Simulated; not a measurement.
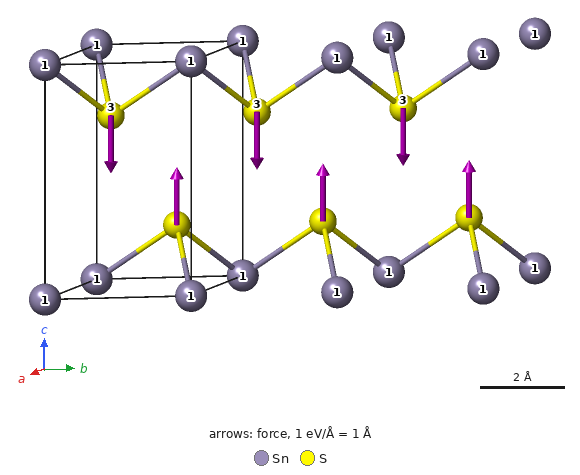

Starting geometry of solid SnS2 (a generated structure, set up in P-3m1) with the computed forces as purple arrows. The picture is a ball-and-stick view of the cell of the calculation, repeated 1 × 3 × 1 with one cell outlined, seen slightly off an axis.

These are results of an electronic-structure code, DFT, PBE, PAW with the program's default frozen-core files, scalar-relativistic; changed: scf.mixing.preconditioner = "none", relax.f_tol = 0.02, relax.max_displacement = 0.3, not measurements.

Input
```yaml
crystal:
  lattice:
    - [3.5343944674, 0.0, 0.0]
    - [-1.7671972337, 3.0608753958, 0.0]
    - [0.0, 0.0, 5.6550311479]
  atoms:
    - { symbol: Sn, position: [0.0, 0.0, 0.0] }
    - { symbol: S, position: [0.3333333333, 0.6666666667, 0.25] }
    - { symbol: S, position: [0.6666666667, 0.3333333333, 0.75] }
kpoints:
  mp_grid: { grid: [12, 12, 7] }
scf:
  occupations: { method: fermi_dirac, width: 0.05 }
  mixing: { preconditioner: none }
hamiltonian:
  xc: pbe
  pseudopotentials: { kind: paw }
output:
  forces: true
  stress: true
relax:
  f_tol: 0.02
  max_steps: 80
  cell: {}
  max_displacement: 0.3
```

Run as
```bash
dft run input.yaml --threads 1 --pin off --max-ram 3072MiB --backend cpu --events-out ev --progress --plain --runs-dir out
```

> Is this structure relaxed? If not, where do the atoms go?

It isn't relaxed: the largest force vector, on S atoms, is 1.40 eV/Å. Measured relative to the changing cell, the final displacements run against the starting forces (cosine between the two patterns −1.00). The largest moves relative to the cell, 0.25 Å, are those of S2 and S3. S2 goes along −c. Sn stays in place. The drawn cell changes as follows: a = b 3.534 → 3.702 Å (+4.7 %), c 5.655 → 6.929 Å (+22.5 %); the volume changes by +34.4 %. Near-neighbour distances that change, for instance: Sn1–S2 2.482 → 2.599 Å. The space group stays P-3m1 (No. 164). The energy falls by 145 meV per atom in 11 accepted moves (14 points after the start). Largest force component: 1.4 eV/Å at the start, 0.0048 eV/Å at the end. Pressure: 15.02 GPa at the start and 0.00 GPa at the end. The line search rejected the trial step at point 2 of the run, counted from 0. At 2 points the geometry stayed and the basis and grid were re-selected for the new cell (energy shift of 3.3 meV per atom at most each time). The run took 99 s on 1 thread of Arm Neoverse V1 (shared host), peak memory 0.42 GiB.
